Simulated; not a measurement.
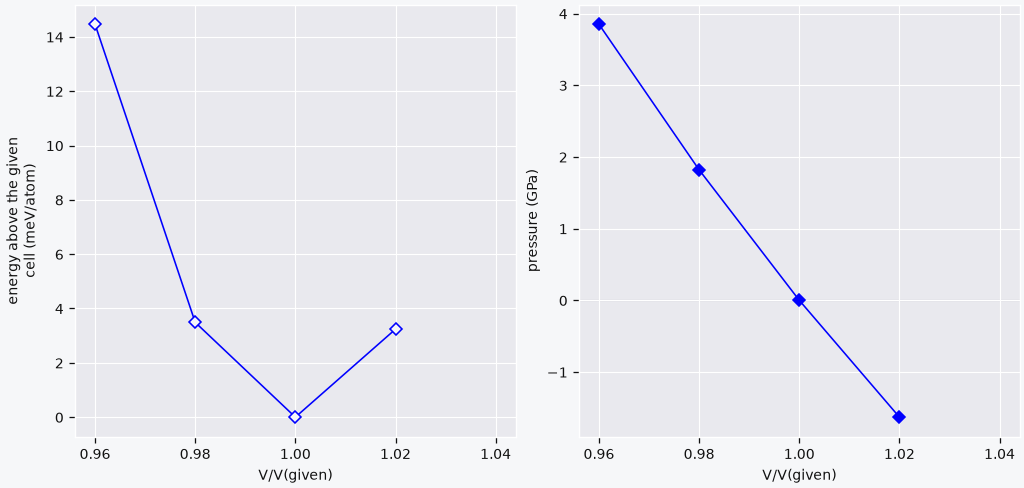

Plotted: energy above the given cell and pressure against V/V(given) for ThSb, space group Fm-3m (No. 225) (cell built by us, not taken from a database).

Cell as given: a = 4.454 Å, b = 4.454 Å, c = 4.454 Å, α = 60.00°, β = 60.00°, γ = 60.00°; 2 atoms.

Calculation: plane-wave density functional theory, PAW datasets, Gaussian smearing 0.05 eV: equation of state, the given zero-pressure cell scaled in volume with shape and atoms relaxed (as far as symmetry leaves them free). Level: revPBE with D4, no spin polarisation. The state reached is without moments.

- exact exchange fraction: 0
- fraction rule: fixed
- exchange screening: 0 1/Å
- wave cutoff: 420 eV
- k mesh: 6×6×6

V(given) is 31.23 Å³/atom.

The point at V/V(given) 1.04 is left out of the plot. What does the calculation give there?

```tsv
V/V(given)	energy above the given cell (meV/atom)	pressure (GPa)
1.04	12.50	-3.10
```

Note: no spin-orbit coupling, which matters for these elements.

Time and hardware: 5 of the runs behind this (inputs of 2 atoms) needed 0.53 to 0.59 s of wall time each (median 0.56 s), on 4 threads of Arm Neoverse V2. The hosts were shared with other jobs. The program was a development build.
